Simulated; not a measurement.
This input was run:

```
crystal:
  lattice:
    - [2.2543085724, 1.3015256611, 13.2006458892]
    - [-2.2543085724, 1.3015256611, 13.2006458892]
    - [0.0, -2.6030513223, 13.2006458892]
  atoms:
    - { symbol: Pb, position: [0.7576344265, 0.7576344265, 0.7576344265] }
    - { symbol: Pb, position: [0.2423655735, 0.2423655735, 0.2423655735] }
    - { symbol: I, position: [0.6241803893, 0.6241803893, 0.6241803893] }
    - { symbol: I, position: [0.3758196107, 0.3758196107, 0.3758196107] }
    - { symbol: Br, position: [0.1308927152, 0.1308927152, 0.1308927152] }
    - { symbol: Br, position: [0.8691072848, 0.8691072848, 0.8691072848] }
kpoints:
  mp_grid: { grid: [8, 8, 8] }
  band_path:
    path:
      - [0.0, 0.0, 0.0]
      - [0.5, 0.5, 0.5]
      - [0.8268526045, 0.1731473955, 0.5]
      - [0.5, -0.1731473955, 0.1731473955]
      - [0.5, 0.0, 0.0]
      - [0.3365736977, -0.3365736977, 0.0]
      - [0.6634263023, 0.0, 0.3365736977]
      - [0.5, 0.0, 0.5]
    npoints: 1
hamiltonian:
  xc: r2scan
  dispersion: rvv10
scf:
  occupations: { method: fermi_dirac, width: 0.03 }
  n_extra_bands: 5
output:
  forces: true
  stress: true
  eigenvalues: true
```

Command:
```bash
dft run input.yaml --threads 2 --pin off --max-ram 2211MiB --backend cpu --events-out ev --progress --plain --runs-dir out
```

What does the calculation give for the electronic structure?

There is a gap; over the k points computed it is 2.78 eV (direct among those points). The upper group of valence states starts about 3.4 eV under the valence-band top, with a gap beneath it; it holds about 24 electrons a cell. Within the window shown, the tallest peak of the filled states lies 0.9 eV under the valence-band top, at about 11 states per eV and cell.

Spin-orbit coupling is left out, which matters for Pb and I.

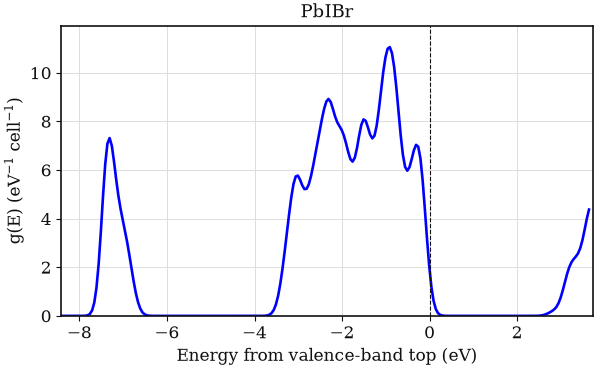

Density of states. Energies are counted from the top of the valence band. The curve is built from the levels of the k mesh with Gaussians 0.3 eV wide, which also blur the band edges.

The r2SCAN+rVV10 single point behind this (6 atoms in its input) took 63 s (wall time) on 2 threads of Intel Xeon Platinum 8259CL (Skylake/Cascade Lake). The host was shared, and the program was a development build.
